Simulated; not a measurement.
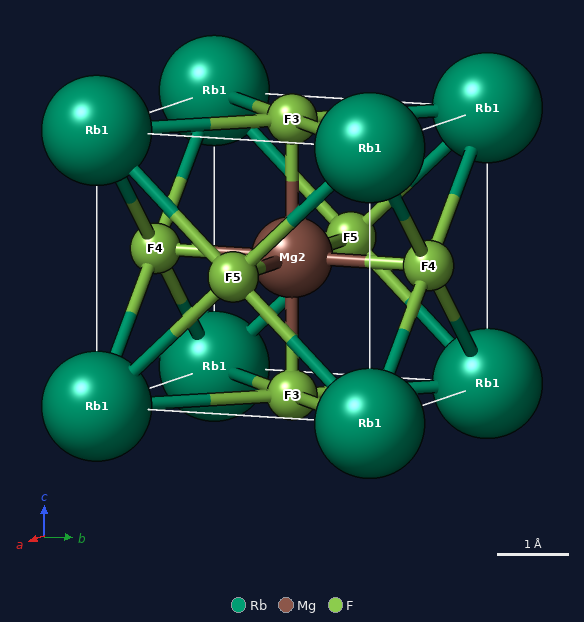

*The structure (ball-and-stick view of the cell of the calculation, seen slightly off an axis; atoms are numbered from 1 in the order of the input).*

# Band-structure calculation of RbMgF$_{3}$

The run: band-structure calculation of RbMgF$_{3}$ (P4/mmm, 5 atoms in the cell). Method and program: DFT, PBE, plane waves, PAW, no spin polarisation.

The structure was built on a prototype by a generator; it need not be a known phase. The geometry comes from this level: r2SCAN (a point of a series of strains). It belongs to a series of runs on one base structure; here: epitaxial_xy strain +4.0%. Figures and captions count atoms from 1; the log counts them from 0 in places.

### What the program printed
```
scf.n_extra_bands = 5 over 20 filled bands (N_el = 40.0): the run solves 25 bands
Engine: dft, aarch64-unknown-linux-gnu
Pseudopotentials: kind: paw
Pseudopotential: Rb, paw, valence charge 9, recommended cutoff 420 eV (normal), Rb.paw
Pseudopotential: Mg, paw, valence charge 10, recommended cutoff 420 eV (normal), Mg.paw
Pseudopotential: F, paw, valence charge 7, recommended cutoff 420 eV (normal), F.paw
Functional definition: PBE
  parameter kappa = 0.804
  parameter beta = 0.06672455060314922
  exchange = pbe_x(kappa = kappa, mu = beta*pi^2/3)
  correlation = pbe_c(beta = beta)
Crystal: 5 atoms, lattice volume = 70.551 Å³
Basis set: ecut = 420 eV, 1353 PW (Γ), exchange–correlation on 60×60×54 points (8 copies of the dense FFT grid, shifted against one another)
Bands: 25, of which v1, the nominal top of the filled ones, is band 20 counted from 1 (19 counted from 0)
Symmetry: 16 space group operations
Space group: P4/mmm (ITA 123), of the structure as read, at distance tolerance 4.1e-5 Å
k-points: 40 of 216
Non-local potential: Rb, projectors of the file, l = 0: 3, l = 1: 2, l = 2: 2
Non-local potential: Mg, projectors of the file, l = 0: 3, l = 1: 2, l = 2: 1
Non-local potential: F, projectors of the file, l = 0: 2, l = 1: 2, l = 2: 1
PAW form: soft (Blöchl's): semilocal exchange-correlation on the pseudo side does not see the compensation charge
PAW one-centre angular grid: Rb, 110 points (default); XC on 64 Gauss nodes
PAW one-centre angular grid: Mg, 110 points (default); XC on 64 Gauss nodes
PAW one-centre angular grid: F, 110 points (default); XC on 64 Gauss nodes
Initial density: superposition of atomic densities (neutral atoms: chi_scale 0, normalization atom), corrected by the library's trained network
Initial wavefunctions: pseudopotential atomic-orbital guess
Functional: x = pbe(κ = 0.804, μ = 0.2195149727645171), c = pbe(β = 0.06672455060314922)
SCF iter   1: F=—  HF=-7624.054600 eV  |F-HF|=—  |Δ(HF+E_count)|=         —  Δρ=5.69e-4  dr2=1.15e-4  ethr=1.77e-3  ⟨swp⟩=6.6  Hψ=4999  notcnv=0
preconditioner: auto → Resta (q_TF=auto, 2.482 Å⁻¹)  ε∞=2.9  [insulator: Δε(μ)=6.890 eV  Ē_g=18.107 eV  σ=0.020 eV  W_gap=1.00  n_scr=18 (ndim 8)  ℏωp=25.0 eV  f_vac=0.025  D(μ)=0.00/eV (n_scr^D=0)  ε∞_Penn≈2.9]
SCF iter   2: F=—  HF=-7624.055334 eV  |F-HF|=—  |Δ(HF+E_count)|=   7.34e-4  Δρ=4.24e-4  dr2=7.66e-5  ethr=2.89e-7  ⟨swp⟩=3.1  Hψ=2868  notcnv=0  defer=20
SCF iter   3: F=—  HF=-7624.055797 eV  |F-HF|=—  |Δ(HF+E_count)|=   4.63e-4  Δρ=1.78e-4  dr2=1.96e-5  ethr=1.92e-7  ⟨swp⟩=2.0  Hψ=1635  notcnv=0  defer=21
SCF iter   4: F=—  HF=-7624.055819 eV  |F-HF|=—  |Δ(HF+E_count)|=   2.19e-5  Δρ=6.17e-5  dr2=4.34e-6  ethr=4.91e-8  ⟨swp⟩=3.0  Hψ=1915  notcnv=0  defer=21
SCF iter   5: F=—  HF=-7624.055821 eV  |F-HF|=—  |Δ(HF+E_count)|=   1.72e-6  Δρ=3.95e-5  dr2=5.54e-7  ethr=1.08e-8  ⟨swp⟩=2.5  Hψ=1718  notcnv=0  defer=21
SCF iter   6: F=-7624.055822 eV  HF=-7624.055822 eV  |F-HF|=1.96e-8  |Δ(HF+E_count)|=   4.63e-7  Δρ=7.80e-6  dr2=2.23e-8  ethr=2.50e-10  ⟨swp⟩=10.8  Hψ=8184  notcnv=0
SCF 1 converged in 6 iterations: F = -7624.055822 eV  dr2 = 2.23e-8
  greatest PAW one-centre occupation: 1.000 electrons in one spin orbital (limit 2), on the Mg atom at site 1 (counted from 0), in its partial waves of l = 0
NSCF: frozen V_eff on 4 k-points
SCF converged after 6 iterations
Free energy (F): -7624.055822 eV
Harris-Foulkes:  -7624.055822 eV  (|F-HF|=1.96e-8)
Internal energy: -7624.055822 eV  (E = F + TS)
E sigma→0 (E₀):  -7624.055822 eV
Fermi energy:    6.247118 eV
--- Per-component energies (eV) ---
  E_band       = -479.541960
  E_kinetic    = 893.600124
  E_local      = -3824.480594  (includes V_loc(G=0)·N_el)
  E_nonlocal   = 488.443047
  E_hartree    = 1356.155511
  E_xc         = -402.439218
  E_vxc        = -485.633749  (∫ρ·V_xc dr)
  E_paw        = -3512.414085  (= ΣΔE_a)
  E_vpaw       = -263.793747  (= ΣTr[D̂ρ^β])
  E_aug_tail   = 0.006234  (compensation charges beyond the density's cutoff)
  E_ewald      = -2622.926839
  E_smearing   = -0.000000  (= −TS)
  E_closure    = -0.000000  (closes the sum)
  Σ components = -7624.055822   (vs F -7624.055822, Δ=0.00e0)
--- Forces (eV/Å), atoms counted from 1 ---
  atom   1  Rb    -0.00000000     0.00000000     0.00000000
  atom   2  Mg     0.00000000     0.00000000     0.00000000
  atom   3  F      0.00000000     0.00000000     0.00000000
  atom   4  F      0.00000000     0.00000000     0.00000000
  atom   5  F      0.00000000     0.00000000     0.00000000
  max |Σ_I F_I| component: 9.74e-29 eV/Å
--- Stress (GPa, compression-positive) ---
       -1.280546       0.000000       0.000000
        0.000000      -1.280546       0.000000
        0.000000       0.000000       3.477410
  P = ⅓ Tr σ = 0.3054 GPa (3.054 kbar)
--- Band table (eV; the first three rows and the last of 40) ---
  k-point 0: bands = ["-68.5574", "-35.3217", "-35.3217", "-35.3042", "-19.4490", "-17.1004", "-16.5587", "-16.4568", "-3.6041", "-3.6041", "-3.4720", "0.5428", "0.7866", "0.7866", "2.1682", "2.1682", "2.3296", "2.5785", "2.5785", "2.6071", "9.6769", "12.3630", "12.6634", "14.6769", "15.2753"]
  k-point 1: bands = ["-68.5574", "-35.3217", "-35.3217", "-35.3060", "-19.4248", "-17.0701", "-16.6014", "-16.4543", "-3.5614", "-3.5614", "-3.5032", "0.4993", "0.8104", "0.8104", "2.0810", "2.0810", "2.2543", "2.3668", "2.5183", "2.5183", "10.1900", "12.8100", "12.9542", "14.8649", "15.2999"]
  k-point 2: bands = ["-68.5574", "-35.3216", "-35.3216", "-35.3097", "-19.3750", "-16.9921", "-16.7057", "-16.4493", "-3.5641", "-3.4720", "-3.4720", "0.4340", "0.8494", "0.8494", "1.9161", "1.9290", "1.9290", "2.1103", "2.3837", "2.3837", "11.4088", "13.4724", "13.5827", "15.3436", "15.3436"]
  k-point 39: bands = ["-68.5573", "-35.3242", "-35.3242", "-35.3114", "-19.2944", "-16.9459", "-16.5700", "-16.5700", "-4.0018", "-3.8668", "-3.8668", "-0.8182", "1.5737", "1.5737", "1.6546", "1.8540", "1.9656", "2.7492", "2.7817", "2.7817", "12.6641", "12.6641", "12.7349", "16.3982", "16.8117"]
```

### File bands.tsv
```
# k_distance	band_0	band_1	band_2	band_3	band_4	band_5	band_6	band_7	band_8	band_9	band_10	band_11	band_12	band_13	band_14	band_15	band_16	band_17	band_18	band_19	band_20	band_21	band_22	band_23	band_24
# fermi_ev = 6.247118
# lock_threshold_ev = 1e-6
# [0, 0, 0] at k_distance = 0.000000
# [0, 0.5, 0] at k_distance = 0.744143
# [0.5, 0.5, 0] at k_distance = 1.488286
# [0.5, 0.5, 0.5] at k_distance = 2.281946
# levels_relative_to = fermi_ev
# free_energy_ev = -7624.055822
# largest_residual_norms_ev = 7.796e-4 6.785e-4 8.795e-4 7.254e-4 5.862e-4 1.100e-3 6.908e-4 1.326e-3 7.016e-4 5.918e-4 7.112e-4 1.601e-3 1.193e-3 8.461e-4 1.319e-3 9.940e-4 9.946e-4 1.232e-3 1.753e-3 1.971e-3 1.560e-3 1.664e-3 1.659e-3 1.604e-3 9.088e-4
0.000000	-74.804533	-41.568855	-41.568855	-41.551334	-25.696071	-23.347495	-22.805863	-22.703891	-9.851201	-9.851201	-9.719125	-5.704289	-5.460517	-5.460517	-4.078907	-4.078907	-3.917516	-3.668583	-3.668583	-3.640018	3.429819	6.115888	6.416331	8.429738	9.028202
0.744143	-74.804518	-41.571594	-41.568789	-41.551268	-25.621929	-23.363295	-22.783937	-22.781554	-9.773357	-9.728632	-9.603050	-5.711540	-5.577437	-5.266766	-4.791327	-4.238361	-3.993270	-3.986335	-3.977431	-3.935611	6.230054	6.391475	7.176659	8.878659	9.617323
1.488286	-74.804502	-41.571517	-41.571517	-41.551204	-25.576897	-23.271654	-22.837132	-22.837132	-9.895659	-9.895659	-9.508832	-6.091978	-5.487786	-5.116678	-4.406132	-4.318524	-4.318524	-4.235897	-4.235897	-3.526636	6.669648	7.696554	8.811071	8.811071	9.707787
2.281946	-74.804445	-41.571315	-41.571315	-41.558473	-25.541551	-23.192997	-22.817122	-22.817122	-10.248913	-10.113868	-10.113868	-7.065368	-4.673390	-4.673390	-4.592515	-4.393123	-4.281560	-3.497881	-3.465446	-3.465446	6.416985	6.416985	6.487756	10.151098	10.564544
```

### File rho_z.tsv
```
# z_ang	rho[e/angstrom^3]
# format = dft-planar-average/11
# lattice	4.221758388	0.000000000	0.000000000
# lattice	0.000000000	4.221758388	0.000000000
# lattice	0.000000000	0.000000000	3.958362101
# sites	5
# site	37	0.000000000	0.000000000	0.000000000
# site	12	2.110879194	2.110879194	1.979181050
# site	9	2.110879194	2.110879194	0.000000000
# site	9	2.110879194	0.000000000	1.979181050
# site	9	0.000000000	2.110879194	1.979181050
0.000000	8.197411e-1
0.146606	7.641068e-1
0.293212	6.260090e-1
0.439818	4.647580e-1
0.586424	3.264721e-1
0.733030	2.247212e-1
0.879636	1.596169e-1
1.026242	1.325299e-1
1.172848	1.470936e-1
1.319454	2.193607e-1
1.466060	4.074296e-1
1.612666	7.892030e-1
1.759272	1.301404e0
1.905878	1.681478e0
2.052484	1.681478e0
2.199090	1.301404e0
2.345696	7.892030e-1
2.492302	4.074296e-1
2.638908	2.193607e-1
2.785514	1.470936e-1
2.932120	1.325299e-1
3.078726	1.596169e-1
3.225332	2.247212e-1
3.371938	3.264721e-1
3.518544	4.647580e-1
3.665150	6.260090e-1
3.811756	7.641068e-1
```

### File v_z.tsv
```
# z_ang	v_es[eV]	v_tot[eV]
# format = dft-planar-average/11
# xc	pbe
# density_cutoff_ev	1680
# datasets	Rb=:simpson_from_first_knot:soft	Mg=:simpson_from_first_knot:soft	F=:simpson_from_first_knot:soft
# lattice	4.221758388	0.000000000	0.000000000
# lattice	0.000000000	4.221758388	0.000000000
# lattice	0.000000000	0.000000000	3.958362101
# sites	5
# site	37	0.000000000	0.000000000	0.000000000
# site	12	2.110879194	2.110879194	1.979181050
# site	9	2.110879194	2.110879194	0.000000000
# site	9	2.110879194	0.000000000	1.979181050
# site	9	0.000000000	2.110879194	1.979181050
0.000000	-5.581575e0	-1.655848e1
0.146606	-4.777638e0	-1.560387e1
0.293212	-2.466509e0	-1.283817e1
0.439818	6.875536e-1	-9.009163e0
0.586424	3.901335e0	-4.991972e0
0.733030	6.149961e0	-2.020095e0
0.879636	7.170676e0	-4.594911e-1
1.026242	7.486697e0	9.601457e-2
1.172848	7.413346e0	-1.340607e-1
1.319454	6.413504e0	-1.766886e0
1.466060	3.866607e0	-5.361176e0
1.612666	8.537622e-1	-9.390043e0
1.759272	-1.732325e0	-1.271669e1
1.905878	-3.169690e0	-1.458281e1
2.052484	-3.169690e0	-1.458281e1
2.199090	-1.732325e0	-1.271669e1
2.345696	8.537622e-1	-9.390043e0
2.492302	3.866607e0	-5.361176e0
2.638908	6.413504e0	-1.766886e0
2.785514	7.413346e0	-1.340607e-1
2.932120	7.486697e0	9.601457e-2
3.078726	7.170676e0	-4.594911e-1
3.225332	6.149961e0	-2.020095e0
3.371938	3.901335e0	-4.991972e0
3.518544	6.875536e-1	-9.009163e0
3.665150	-2.466509e0	-1.283817e1
3.811756	-4.777638e0	-1.560387e1
```

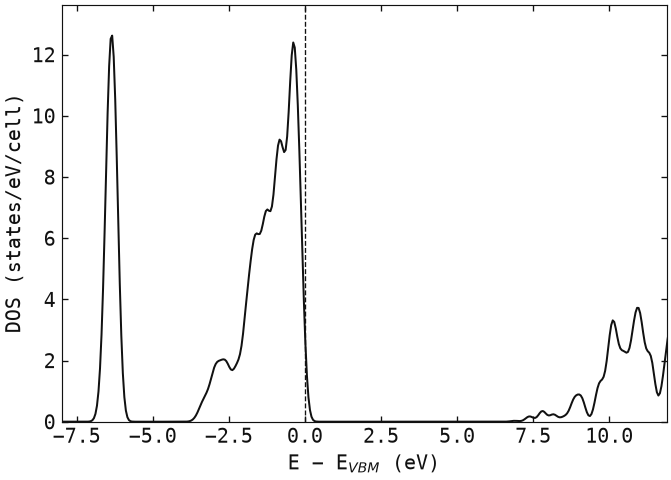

*Density of states (the curve is built from the levels of the k mesh with Gaussians 0.3 eV wide, which also blur the band edges), with energies from the valence-band top.*

There is a gap of 6.90 eV on the k-point mesh. Small ripples come from the finite k-point mesh.

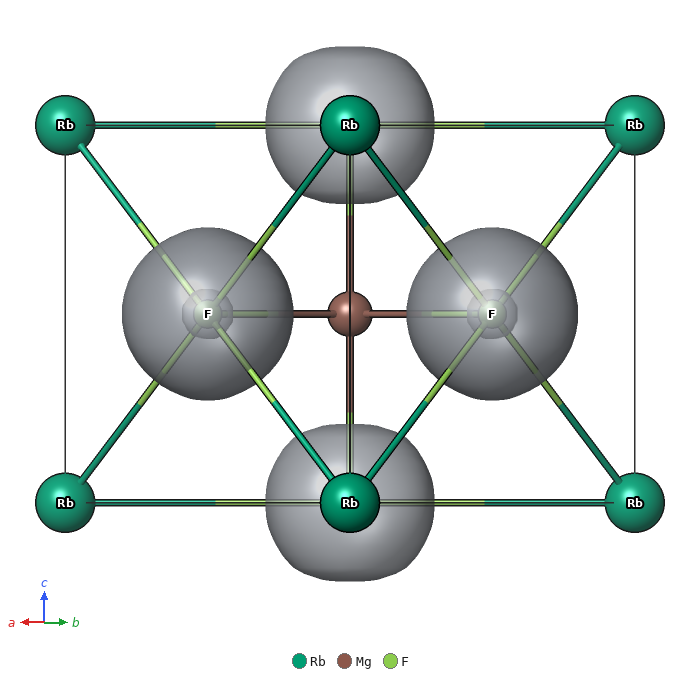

*Isosurface of the ELF at 0.65 (grey), seen along [110]. Core shells and regions of very low density are left out. Sticks mark near contacts. The outline is the cell set on symmetry axes.*

Values along some short contacts: Mg–F (1.98 Å): the ELF is about 0.25 at the midpoint. The plotted fields are those of the smooth pseudo-waves, so they aren't physical inside the PAW spheres.

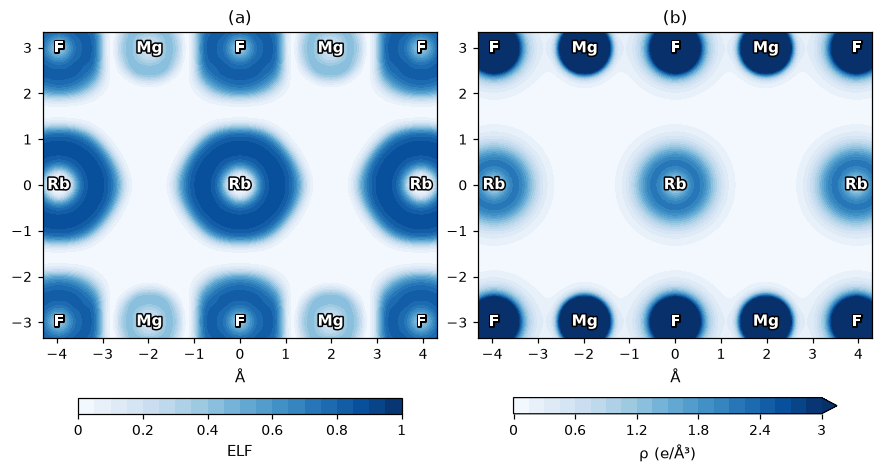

*(a) electron localisation function; (b) valence electron density on the (110) plane of the conventional cell.*

Atoms in the plane: Rb, Mg and F. Mg–F (1.98 Å): ρ is about 0.36 e/Å³ halfway; the ELF is about 0.25 at the midpoint. Rb–F (2.99 Å): ρ is about 0.08 e/Å³ halfway; the ELF is about 0.05 at the midpoint (a largely ionic contact). Away from the nuclei the density in this plane falls to 0.02 e/Å³ at its lowest. The strong features right at Rb lie inside the PAW spheres (semicore, d or f shells) and say nothing about bonding.

This output came from the following input.

### Input
```yaml
crystal:
  lattice:
    - [4.2217583883, 0.0, 0.0]
    - [0.0, 4.2217583883, 0.0]
    - [0.0, 0.0, 3.9583621009]
  atoms:
    - { symbol: Rb, position: [0.0, 0.0, 0.0] }
    - { symbol: Mg, position: [0.5, 0.5, 0.5] }
    - { symbol: F, position: [0.5, 0.5, 0.0] }
    - { symbol: F, position: [0.5, 0.0, 0.5] }
    - { symbol: F, position: [0.0, 0.5, 0.5] }
kpoints:
  mp_grid: { grid: [6, 6, 6] }
  band_path:
    path: [[0.0, 0.0, 0.0], [0.0, 0.5, 0.0], [0.5, 0.5, 0.0], [0.5, 0.5, 0.5]]
    npoints: 1
hamiltonian:
  xc: pbe
scf:
  occupations: { method: fermi_dirac, width: 0.02 }
  n_extra_bands: 5
output:
  forces: true
  stress: true
  eigenvalues: true
  write_density: true
  write_potential: true
  elf: true
  volumetric_format: npy
```

Command:
```bash
dft run input.yaml --threads 2 --pin off --max-ram 2211MiB --backend cpu --events-out ev --progress --plain --runs-dir out
```

### Summary

```tsv
quantity	value
outcome	converged
space group (tolerance 0.01 Å)	P4/mmm (123)
electrons treated	40
free energy	−7624.0558 eV
Fermi energy	6.247 eV
gap on the k-point mesh	6.90 eV
pressure	0.31 GPa
largest force (length of the vector)	under 0.001 eV/Å
hardware	2 threads of Arm Neoverse N1, 54 GiB of memory available, shared host
wall time	5.5 s (CPU time 10 s)
peak memory	0.35 GiB
```
